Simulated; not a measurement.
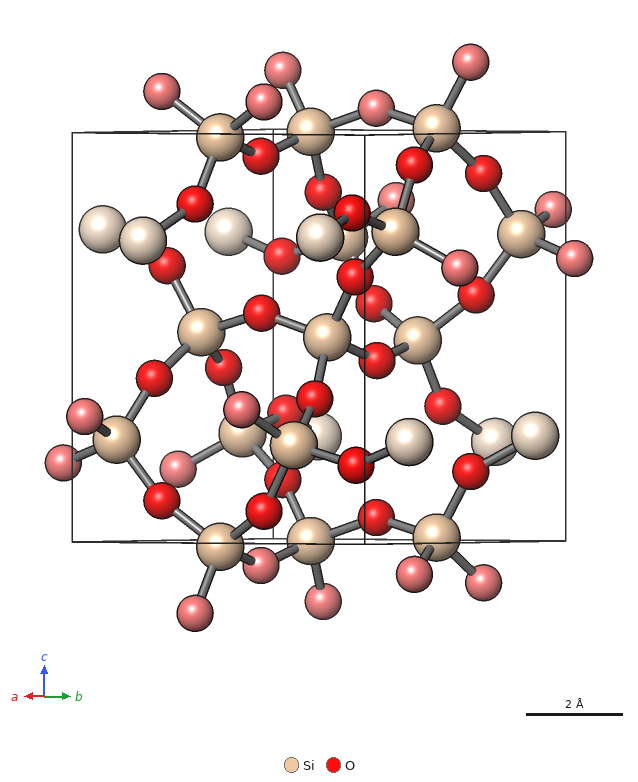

*The structure (ball-and-stick view of the cell of the calculation, seen at an oblique angle; neighbours outside the cell are drawn fainter).*

Run report: SiO₂, field-gradient calculation (part 1 of 3)

The run: field-gradient calculation of SiO₂ (36 atoms in the cell). Method and program: DFT, r2SCAN, plane-wave PAW, default files, scalar-relativistic, no spin polarisation.

It belongs to a series of runs on one base structure; here: functional r2SCAN at the relaxed positions. Figures and captions count atoms from 1; the log counts them from 0 in places.

Input file
```yaml
crystal:
  lattice:
    - [7.4462, 0.0, 0.0]
    - [0.0, 7.4462, 0.0]
    - [0.0, 0.0, 8.5838]
  atoms:
    - { symbol: Si, position: [0.3219162998, 0.116283265, 0.2606327773] }
    - { symbol: Si, position: [0.383716735, 0.8219162998, 1.0106327773] }
    - { symbol: Si, position: [0.6780837002, 0.883716735, 0.7606327773] }
    - { symbol: Si, position: [0.616283265, 0.1780837002, 0.5106327773] }
    - { symbol: Si, position: [0.8219162998, 0.383716735, -0.0106327773] }
    - { symbol: Si, position: [0.883716735, 0.6780837002, 0.2393672227] }
    - { symbol: Si, position: [0.1780837002, 0.616283265, 0.4893672227] }
    - { symbol: Si, position: [0.116283265, 0.3219162998, 0.7393672227] }
    - { symbol: Si, position: [0.4096941313, 0.4096941313, 0.0] }
    - { symbol: Si, position: [0.0903058687, 0.9096941313, 0.75] }
    - { symbol: Si, position: [0.5903058687, 0.5903058687, 0.5] }
    - { symbol: Si, position: [0.9096941313, 0.0903058687, 0.25] }
    - { symbol: O, position: [0.4314600243, 0.126907237, 0.422498848] }
    - { symbol: O, position: [0.373092763, 0.9314600243, 0.172498848] }
    - { symbol: O, position: [0.5685399757, 0.873092763, 0.922498848] }
    - { symbol: O, position: [0.626907237, 0.0685399757, 0.672498848] }
    - { symbol: O, position: [0.9314600243, 0.373092763, 0.827501152] }
    - { symbol: O, position: [0.873092763, 0.5685399757, 0.077501152] }
    - { symbol: O, position: [0.0685399757, 0.626907237, 0.327501152] }
    - { symbol: O, position: [0.126907237, 0.4314600243, 0.577501152] }
    - { symbol: O, position: [0.1129703663, 0.1207037404, 0.3082580644] }
    - { symbol: O, position: [0.3792962596, 0.6129703663, 0.0582580644] }
    - { symbol: O, position: [0.8870296337, 0.8792962596, 0.8082580644] }
    - { symbol: O, position: [0.6207037404, 0.3870296337, 0.5582580644] }
    - { symbol: O, position: [0.6129703663, 0.3792962596, 0.9417419356] }
    - { symbol: O, position: [0.8792962596, 0.8870296337, 0.1917419356] }
    - { symbol: O, position: [0.3870296337, 0.6207037404, 0.4417419356] }
    - { symbol: O, position: [0.1207037404, 0.1129703663, 0.6917419356] }
    - { symbol: O, position: [0.3666997678, 0.2849552582, 0.1489076252] }
    - { symbol: O, position: [0.2150447418, 0.8666997678, 0.8989076252] }
    - { symbol: O, position: [0.6333002322, 0.7150447418, 0.6489076252] }
    - { symbol: O, position: [0.7849552582, 0.1333002322, 0.3989076252] }
    - { symbol: O, position: [0.8666997678, 0.2150447418, 0.1010923748] }
    - { symbol: O, position: [0.7150447418, 0.6333002322, 0.3510923748] }
    - { symbol: O, position: [0.1333002322, 0.7849552582, 0.6010923748] }
    - { symbol: O, position: [0.2849552582, 0.3666997678, 0.8510923748] }
kpoints:
  mp_grid: { grid: [4, 4, 3] }
scf:
  occupations: { method: fermi_dirac, width: 0.02 }
hamiltonian:
  xc: r2scan
  pseudopotentials: { kind: paw }
output:
  forces: true
  stress: true
  populations: true
  efg: { quadrupole_moments_barn: { O: -0.02558 }, contact_densities: true }
  write_density: true
  write_potential: true
  elf: true
  volumetric_format: npy
```

Run on 1 thread of Arm Neoverse V2, 24 GiB of memory available, shared host.

Run as:
```bash
dft run input.yaml --threads 1 --pin off --max-ram 3072MiB --backend cpu --events-out ev --progress --plain --runs-dir out
```

What the program printed
```
Engine: dft, aarch64-unknown-linux-gnu
Pseudopotentials: kind: paw
Pseudopotential: Si, paw, valence charge 4, recommended cutoff 500 eV (meta_gga), Si.paw
Pseudopotential: O, paw, valence charge 6, recommended cutoff 500 eV (meta_gga), O.paw
Functional definition: r2SCAN
  parameter k0 = 0.174
  parameter k1 = 0.065
  parameter a1 = 4.9479
  exchange = r2scan_x(k0 = k0, k1 = k1, a1 = a1)
  correlation = r2scan_c
Crystal: 36 atoms, lattice volume = 475.936 Å³
Basis set: ecut = 500 eV, 12103 PW (Γ), exchange–correlation on 240×240×256 points (64 copies of the dense FFT grid, shifted against one another)
Bands: 132, of which v1, the nominal top of the filled ones, is band 96 counted from 1 (95 counted from 0)
Symmetry: 8 space group operations
Space group: P43212 (ITA 96), of the structure as read, at distance tolerance 7.8e-5 Å
k-points: 12 of 48
Non-local potential: Si, projectors of the file, l = 0: 2, l = 1: 2, l = 2: 2
Non-local potential: O, projectors of the file, l = 0: 2, l = 1: 2, l = 2: 1
PAW form: soft (Blöchl's): semilocal exchange-correlation on the pseudo side does not see the compensation charge
PAW frozen core: Si, regenerated for the run's functional (the file was generated under x = pbe(κ = 0.804, μ = 0.2195149727645171), c = pbe(β = 0.06672455060314922))
PAW frozen core: O, regenerated for the run's functional (the file was generated under x = pbe(κ = 0.804, μ = 0.2195149727645171), c = pbe(β = 0.06672455060314922))
PAW one-centre angular grid: Si, 302 points (default); XC on 160 Gauss nodes
PAW one-centre angular grid: O, 302 points (default); XC on 160 Gauss nodes
Initial density: superposition of atomic densities (neutral atoms: chi_scale 0, normalization atom), corrected by the library's trained network
Initial wavefunctions: pseudopotential atomic-orbital guess
Functional: x = r2scan, c = r2scan; τ floored in thin density (d = 2e-4 eV/Å³)
SCF iter   1: F=—  HF=-21359.589730 eV  |F-HF|=—  |Δ(HF+E_count)|=         —  Δρ=6.77e-3  dr2=2.24e-1  dr2_τ=3.11e0  ethr=1.77e-3  ⟨swp⟩=6.3  Hψ=7444  notcnv=0  defer=176
preconditioner: auto → Resta (q_TF=auto, 2.345 Å⁻¹)  ε∞=2.7  [insulator: Δε(μ)=6.371 eV  Ē_g=17.998 eV  σ=0.020 eV  W_gap=1.00  n_scr=90 (ndim 8)  ℏωp=23.6 eV  f_vac=0.152  D(μ)=0.00/eV (n_scr^D=0)  ε∞_Penn≈2.7]
SCF iter   2: F=—  HF=-21360.604413 eV  |F-HF|=—  |Δ(HF+E_count)|=    1.01e0  Δρ=4.54e-3  dr2=6.53e-2  dr2_τ=5.17e-3  ethr=1.16e-4  ⟨swp⟩=3.2  Hψ=3098  notcnv=0  defer=372
SCF iter   3: F=—  HF=-21360.595129 eV  |F-HF|=—  |Δ(HF+E_count)|=   9.28e-3  Δρ=7.50e-4  dr2=2.36e-3  dr2_τ=7.75e-4  ethr=3.40e-5  ⟨swp⟩=2.0  Hψ=2136  notcnv=0  defer=372
SCF iter   4: F=—  HF=-21360.594974 eV  |F-HF|=—  |Δ(HF+E_count)|=   1.55e-4  Δρ=3.04e-4  dr2=2.49e-4  dr2_τ=3.99e-5  ethr=1.23e-6  ⟨swp⟩=2.0  Hψ=2375  notcnv=0  defer=372
SCF iter   5: F=—  HF=-21360.594940 eV  |F-HF|=—  |Δ(HF+E_count)|=   3.37e-5  Δρ=7.88e-5  dr2=1.49e-5  dr2_τ=2.81e-6  ethr=1.30e-7  ⟨swp⟩=2.0  Hψ=2074  notcnv=0  defer=372
SCF iter   6: F=—  HF=-21360.595009 eV  |F-HF|=—  |Δ(HF+E_count)|=   6.89e-5  Δρ=2.63e-5  dr2=3.48e-6  dr2_τ=1.25e-7  ethr=7.75e-9  ⟨swp⟩=2.1  Hψ=2292  notcnv=0  defer=372
SCF iter   7: F=—  HF=-21360.595010 eV  |F-HF|=—  |Δ(HF+E_count)|=   8.55e-7  Δρ=4.80e-6  dr2=1.29e-7  dr2_τ=1.09e-8  ethr=1.81e-9  ⟨swp⟩=2.0  Hψ=2316  notcnv=0  defer=372
SCF iter   8: F=-21360.595010 eV  HF=-21360.595010 eV  |F-HF|=2.64e-9  |Δ(HF+E_count)|=   7.44e-8  Δρ=1.98e-6  dr2=1.74e-8  dr2_τ=3.83e-10  ethr=5.21e-11  ⟨swp⟩=18.5  Hψ=13678  notcnv=0
SCF 1 converged in 8 iterations: F = -21360.595010 eV  dr2 = 1.74e-8
  greatest PAW one-centre occupation: 0.870 electrons in one spin orbital (limit 2), on the O atom at site 27 (counted from 0), in its partial waves of l = 0
```

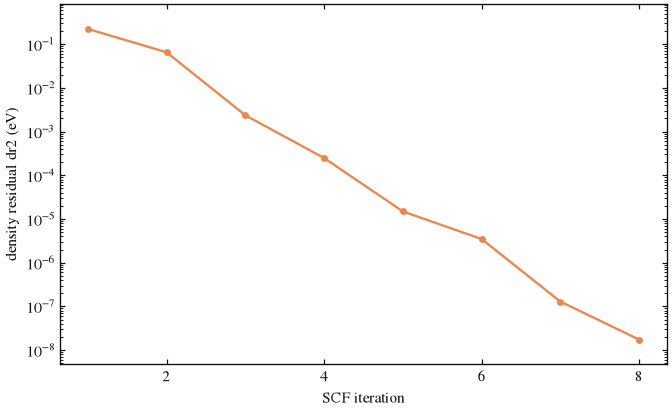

*Convergence of the self-consistent field: density residual dr2 against the SCF iteration.*

The residual falls at every step.

```
SCF converged after 8 iterations
Free energy (F): -21360.595010 eV
Harris-Foulkes:  -21360.595010 eV  (|F-HF|=2.64e-9)
Internal energy: -21360.595010 eV  (E = F + TS)
E sigma→0 (E₀):  -21360.595010 eV
Fermi energy:    4.825032 eV
--- Per-component energies (eV) ---
  E_band       = -1048.903139
  E_kinetic    = 4859.315660
  E_local      = -12297.104820  (includes V_loc(G=0)·N_el)
  E_nonlocal   = 1414.624350
  E_hartree    = 4452.611767
  E_xc         = -2399.296819
  E_vxc        = -3175.936892  (∫ρ·V_xc dr)
  E_paw        = -10102.985806  (= ΣΔE_a)
  E_vpaw       = -954.978218  (= ΣTr[D̂ρ^β])
  E_aug_tail   = 0.025095  (compensation charges beyond the density's cutoff)
  E_vtau       = 199.917235  (kinetic-family band-sum trace: ∫τ·v_τ [+ j·A + Jᵃ·Aᵃ] dr)
  E_ewald      = -7286.100660
  E_core_change = -1.683778  (= ΣΔE_core)
  E_smearing   = -0.000000  (= −TS)
  E_closure    = 0.000000  (closes the sum)
  Σ components = -21360.595010   (vs F -21360.595010, Δ=0.00e0)
--- Forces (eV/Å), atoms counted from 1 ---
  atom   1  Si    -0.02607461    -0.02343290     0.08358957
  atom   2  Si     0.02343290    -0.02607461     0.08358957
  atom   3  Si     0.02607461     0.02343290     0.08358957
  atom   4  Si    -0.02343290     0.02607461     0.08358957
  atom   5  Si    -0.02607461     0.02343290    -0.08358957
  atom   6  Si     0.02343290     0.02607461    -0.08358957
  atom   7  Si     0.02607461    -0.02343290    -0.08358957
  atom   8  Si    -0.02343290    -0.02607461    -0.08358957
  atom   9  Si     0.03587230     0.03587230     0.00000000
  atom  10  Si    -0.03587230     0.03587230     0.00000000
  atom  11  Si    -0.03587230    -0.03587230     0.00000000
  atom  12  Si     0.03587230    -0.03587230    -0.00000000
  atom  13  O      0.18473103     0.10115227    -0.18097170
  atom  14  O     -0.10115227     0.18473103    -0.18097170
  atom  15  O     -0.18473103    -0.10115227    -0.18097170
  atom  16  O      0.10115227    -0.18473103    -0.18097170
  atom  17  O      0.18473103    -0.10115227     0.18097170
  atom  18  O     -0.10115227    -0.18473103     0.18097170
  atom  19  O     -0.18473103     0.10115227     0.18097170
  atom  20  O      0.10115227     0.18473103     0.18097170
  atom  21  O      0.01147216    -0.08612971    -0.27671969
  atom  22  O      0.08612971     0.01147216    -0.27671969
  atom  23  O     -0.01147216     0.08612971    -0.27671969
  atom  24  O     -0.08612971    -0.01147216    -0.27671969
  atom  25  O      0.01147216     0.08612971     0.27671969
  atom  26  O      0.08612971    -0.01147216     0.27671969
  atom  27  O     -0.01147216    -0.08612971     0.27671969
  atom  28  O     -0.08612971     0.01147216     0.27671969
  atom  29  O     -0.00067774    -0.12246390    -0.08432283
  atom  30  O      0.12246390    -0.00067774    -0.08432283
  atom  31  O      0.00067774     0.12246390    -0.08432283
  atom  32  O     -0.12246390     0.00067774    -0.08432283
  atom  33  O     -0.00067774     0.12246390     0.08432283
  atom  34  O      0.12246390     0.00067774     0.08432283
  atom  35  O      0.00067774    -0.12246390     0.08432283
  atom  36  O     -0.12246390    -0.00067774     0.08432283
  max |Σ_I F_I| component: 8.33e-17 eV/Å
--- Stress (GPa, compression-positive) ---
        0.290182       0.000000       0.000000
        0.000000       0.290182      -0.000000
        0.000000      -0.000000      -3.110816
  P = ⅓ Tr σ = -0.8435 GPa (-8.435 kbar)
--- PAW observables at the nuclei: V_zz in 10²¹ V/m², potentials from the cell's mean, atoms counted from 1 ---
  atom   1  Si V_zz =    +0.831429   η = 0.2519   by run symmetry: allowed
            electrostatic potential = -1353.635446 V   contact ρ = 12779.429137 e/Å³
  atom   2  Si V_zz =    +0.831429   η = 0.2519   by run symmetry: allowed
            electrostatic potential = -1353.635446 V   contact ρ = 12779.429137 e/Å³
  atom   3  Si V_zz =    +0.831429   η = 0.2519   by run symmetry: allowed
            electrostatic potential = -1353.635446 V   contact ρ = 12779.429137 e/Å³
  atom   4  Si V_zz =    +0.831429   η = 0.2519   by run symmetry: allowed
            electrostatic potential = -1353.635446 V   contact ρ = 12779.429137 e/Å³
  atom   5  Si V_zz =    +0.831429   η = 0.2519   by run symmetry: allowed
            electrostatic potential = -1353.635446 V   contact ρ = 12779.429137 e/Å³
  atom   6  Si V_zz =    +0.831429   η = 0.2519   by run symmetry: allowed
            electrostatic potential = -1353.635446 V   contact ρ = 12779.429137 e/Å³
  atom   7  Si V_zz =    +0.831429   η = 0.2519   by run symmetry: allowed
            electrostatic potential = -1353.635446 V   contact ρ = 12779.429137 e/Å³
  atom   8  Si V_zz =    +0.831429   η = 0.2519   by run symmetry: allowed
            electrostatic potential = -1353.635446 V   contact ρ = 12779.429137 e/Å³
  atom   9  Si V_zz =    -0.408126   η = 0.6945   by run symmetry: allowed
            electrostatic potential = -1353.620646 V   contact ρ = 12779.326670 e/Å³
  atom  10  Si V_zz =    -0.408126   η = 0.6945   by run symmetry: allowed
            electrostatic potential = -1353.620646 V   contact ρ = 12779.326670 e/Å³
  atom  11  Si V_zz =    -0.408126   η = 0.6945   by run symmetry: allowed
            electrostatic potential = -1353.620646 V   contact ρ = 12779.326670 e/Å³
  atom  12  Si V_zz =    -0.408126   η = 0.6945   by run symmetry: allowed
            electrostatic potential = -1353.620646 V   contact ρ = 12779.326670 e/Å³
  atom  13  O  V_zz =    +9.353314   η = 0.1590   by run symmetry: allowed   C_q = -5.7852 MHz
            electrostatic potential = -618.856021 V   contact ρ = 2148.411838 e/Å³
  atom  14  O  V_zz =    +9.353314   η = 0.1590   by run symmetry: allowed   C_q = -5.7852 MHz
            electrostatic potential = -618.856021 V   contact ρ = 2148.411838 e/Å³
  atom  15  O  V_zz =    +9.353314   η = 0.1590   by run symmetry: allowed   C_q = -5.7852 MHz
            electrostatic potential = -618.856021 V   contact ρ = 2148.411838 e/Å³
  atom  16  O  V_zz =    +9.353314   η = 0.1590   by run symmetry: allowed   C_q = -5.7852 MHz
            electrostatic potential = -618.856021 V   contact ρ = 2148.411838 e/Å³
  atom  17  O  V_zz =    +9.353314   η = 0.1590   by run symmetry: allowed   C_q = -5.7852 MHz
            electrostatic potential = -618.856021 V   contact ρ = 2148.411838 e/Å³
  atom  18  O  V_zz =    +9.353314   η = 0.1590   by run symmetry: allowed   C_q = -5.7852 MHz
            electrostatic potential = -618.856021 V   contact ρ = 2148.411838 e/Å³
  atom  19  O  V_zz =    +9.353314   η = 0.1590   by run symmetry: allowed   C_q = -5.7852 MHz
            electrostatic potential = -618.856021 V   contact ρ = 2148.411838 e/Å³
  atom  20  O  V_zz =    +9.353314   η = 0.1590   by run symmetry: allowed   C_q = -5.7852 MHz
            electrostatic potential = -618.856021 V   contact ρ = 2148.411838 e/Å³
  atom  21  O  V_zz =    +9.086490   η = 0.1462   by run symmetry: allowed   C_q = -5.6202 MHz
            electrostatic potential = -618.960092 V   contact ρ = 2148.519152 e/Å³
  atom  22  O  V_zz =    +9.086490   η = 0.1462   by run symmetry: allowed   C_q = -5.6202 MHz
            electrostatic potential = -618.960092 V   contact ρ = 2148.519152 e/Å³
  atom  23  O  V_zz =    +9.086490   η = 0.1462   by run symmetry: allowed   C_q = -5.6202 MHz
            electrostatic potential = -618.960092 V   contact ρ = 2148.519152 e/Å³
  atom  24  O  V_zz =    +9.086490   η = 0.1462   by run symmetry: allowed   C_q = -5.6202 MHz
            electrostatic potential = -618.960092 V   contact ρ = 2148.519152 e/Å³
  atom  25  O  V_zz =    +9.086490   η = 0.1462   by run symmetry: allowed   C_q = -5.6202 MHz
            electrostatic potential = -618.960092 V   contact ρ = 2148.519152 e/Å³
  atom  26  O  V_zz =    +9.086490   η = 0.1462   by run symmetry: allowed   C_q = -5.6202 MHz
            electrostatic potential = -618.960092 V   contact ρ = 2148.519152 e/Å³
  atom  27  O  V_zz =    +9.086490   η = 0.1462   by run symmetry: allowed   C_q = -5.6202 MHz
            electrostatic potential = -618.960092 V   contact ρ = 2148.519152 e/Å³
  atom  28  O  V_zz =    +9.086490   η = 0.1462   by run symmetry: allowed   C_q = -5.6202 MHz
            electrostatic potential = -618.960092 V   contact ρ = 2148.519152 e/Å³
  atom  29  O  V_zz =    +9.870965   η = 0.1186   by run symmetry: allowed   C_q = -6.1054 MHz
            electrostatic potential = -618.727247 V   contact ρ = 2147.938699 e/Å³
  atom  30  O  V_zz =    +9.870965   η = 0.1186   by run symmetry: allowed   C_q = -6.1054 MHz
            electrostatic potential = -618.727247 V   contact ρ = 2147.938699 e/Å³
  atom  31  O  V_zz =    +9.870965   η = 0.1186   by run symmetry: allowed   C_q = -6.1054 MHz
            electrostatic potential = -618.727247 V   contact ρ = 2147.938699 e/Å³
  atom  32  O  V_zz =    +9.870965   η = 0.1186   by run symmetry: allowed   C_q = -6.1054 MHz
            electrostatic potential = -618.727247 V   contact ρ = 2147.938699 e/Å³
  atom  33  O  V_zz =    +9.870965   η = 0.1186   by run symmetry: allowed   C_q = -6.1054 MHz
            electrostatic potential = -618.727247 V   contact ρ = 2147.938699 e/Å³
  atom  34  O  V_zz =    +9.870965   η = 0.1186   by run symmetry: allowed   C_q = -6.1054 MHz
            electrostatic potential = -618.727247 V   contact ρ = 2147.938699 e/Å³
  atom  35  O  V_zz =    +9.870965   η = 0.1186   by run symmetry: allowed   C_q = -6.1054 MHz
            electrostatic potential = -618.727247 V   contact ρ = 2147.938699 e/Å³
  atom  36  O  V_zz =    +9.870965   η = 0.1186   by run symmetry: allowed   C_q = -6.1054 MHz
            electrostatic potential = -618.727247 V   contact ρ = 2147.938699 e/Å³
--- Band table (eV; the first three rows and the last of 12) ---
  k-point 0: bands = ["-18.6730", "-18.1913", "-18.1913", "-18.1569", "-17.7733", "-17.7733", "-17.7668", "-17.2436", "-17.2017", "-17.1994", "-17.1994", "-17.1990", "-16.6778", "-16.6778", "-16.6712", "-16.6323", "-16.6321", "-16.6183", "-16.6183", "-16.6075", "-16.5930", "-16.5857", "-16.5857", "-16.5845", "-6.9564", "-6.8422", "-6.8346", "-6.8346", "-6.7897", "-5.9014", "-5.8527", "-5.8527", "-5.2350", "-4.8195", "-4.8195", "-4.0540", "-3.9375", "-3.9375", "-3.8584", "-3.7444", "-3.5967", "-3.5818", "-3.5818", "-3.4399", "-3.4011", "-3.4011", "-3.1785", "-3.1017", "-1.8099", "-1.6339", "-1.6339", "-1.3915", "-1.2734", "-1.2734", "-1.2481", "-1.1833", "-1.0715", "-1.0715", "-0.9584", "-0.9220", "-0.7057", "-0.6825", "-0.6825", "-0.3965", "-0.2645", "-0.2515", "-0.2480", "-0.2480", "-0.1384", "0.0001", "0.0478", "0.0478", "0.0778", "0.1336", "0.1336", "0.2796", "0.5618", "0.5641", "0.5748", "0.6042", "0.6042", "0.7640", "0.7640", "0.8021", "0.8400", "0.8864", "1.0364", "1.0364", "1.1627", "1.1667", "1.1811", "1.1811", "1.4135", "1.4665", "1.4665", "1.5809", "7.9569", "10.4602", "10.4602", "11.0800", "11.1103", "11.1272", "11.3258", "11.3258", "11.4031", "11.6766", "11.7364", "11.7557", "11.7557", "11.9078", "11.9078", "12.1818", "12.3521", "12.3521", "12.6246", "12.6246", "12.6443", "12.8039", "12.8297", "13.3227", "13.3437", "13.3741", "13.3741", "13.6453", "13.7150", "13.8462", "13.8462", "13.9664", "14.0313", "14.0313", "14.1929", "14.2883"]
```

Timing: the run behind this (36 atoms in its input) took 3.5 min (wall time) on one thread of Arm Neoverse V2. The machine was shared, so the time is rough. The program was a development build.
